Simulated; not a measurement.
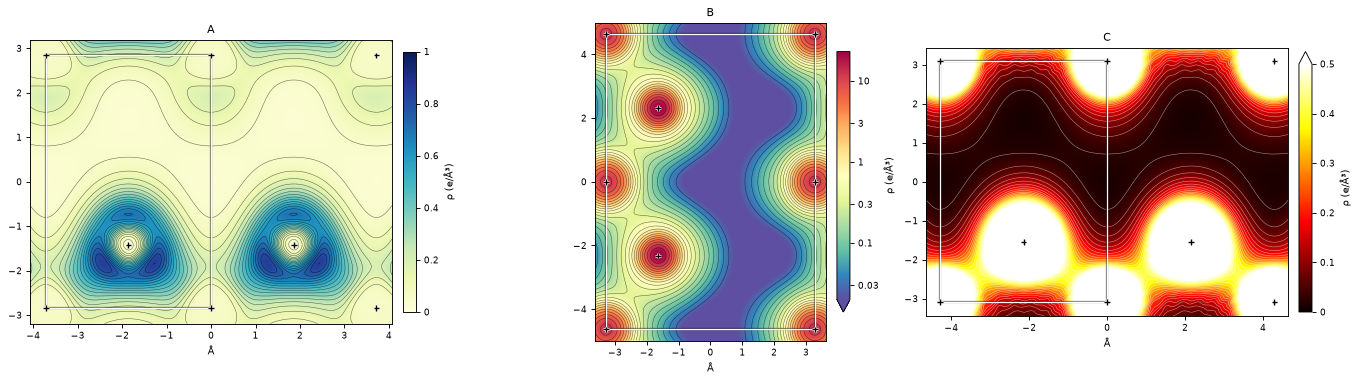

The valence pseudo-density of 3 systems, each on a plane through atoms (crosses mark nuclei in the plane).

All numbers below come from an electronic-structure code, DFT, r2SCAN, plane waves, PAW.

System 1: InSb, the (110) plane of the conventional cell. Space group F-43m; started from the zincblende prototype, which need not be the ambient phase.

```cif
data_structure
_symmetry_space_group_name_H-M 'P 1'
_symmetry_Int_Tables_number 1
_cell_length_a 6.5590
_cell_length_b 6.5590
_cell_length_c 6.5590
_cell_angle_alpha 90.000
_cell_angle_beta 90.000
_cell_angle_gamma 90.000
_cell_volume 282.17
loop_
_atom_site_label
_atom_site_type_symbol
_atom_site_fract_x
_atom_site_fract_y
_atom_site_fract_z
_atom_site_occupancy
In1 In 0.50000 0.50000 0.00000 1
In2 In 0.00000 0.50000 0.50000 1
In3 In 0.00000 0.00000 0.00000 1
In4 In 0.50000 0.00000 0.50000 1
Sb1 Sb 0.25000 0.75000 0.25000 1
Sb2 Sb 0.75000 0.75000 0.75000 1
Sb3 Sb 0.75000 0.25000 0.25000 1
Sb4 Sb 0.25000 0.25000 0.75000 1
```

System 2: GaSb, the (010) plane of the conventional cell. Space group I-4m2; started from the zincblende prototype, which need not be the ambient phase; changed on purpose from its base cell (epitaxial xy strain -1.0%).

System 3: AlP, the (010) plane of the conventional cell. Space group I-4m2; started from the zincblende prototype, which need not be the ambient phase; changed on purpose from its base cell (epitaxial xy strain -4.0%); computed pressure about 4 GPa in this cell.

```
CELL_PARAMETERS angstrom
2.62969 2.62969 0.00000
-2.62969 2.62969 0.00000
0.00000 0.00000 5.68359
ATOMIC_POSITIONS crystal
Al 0.00000 0.00000 0.00000
Al 0.50000 0.50000 0.50000
P 0.50000 0.00000 0.25000
P 0.00000 0.50000 0.75000
```

Question: Match each panel to its system.

Answer: Panel A is system 3, AlP: the plane holds Al and P. Al–P (2.34 Å): ρ is about 0.55 e/Å³ halfway. Panel B is system 1, InSb: the plane holds In and Sb. In–Sb (2.84 Å): ρ is about 0.35 e/Å³ halfway. Panel C is system 2, GaSb: the plane holds Ga and Sb. Ga–Sb (2.64 Å): the density is about 0.43 e/Å³ at the midpoint.

Time and hardware: 3 timed runs behind this (r2SCAN single point; inputs of 2 atoms) took 2.5 to 6 s of wall time each, on 2 threads of AMD EPYC 7R13 (Zen 3). Launch command: `dft run input.yaml --threads 2 --pin off --max-ram 20275MiB --backend cpu --events-out ev --progress --plain --runs-dir out`. The hosts were shared, and the program was a development build.
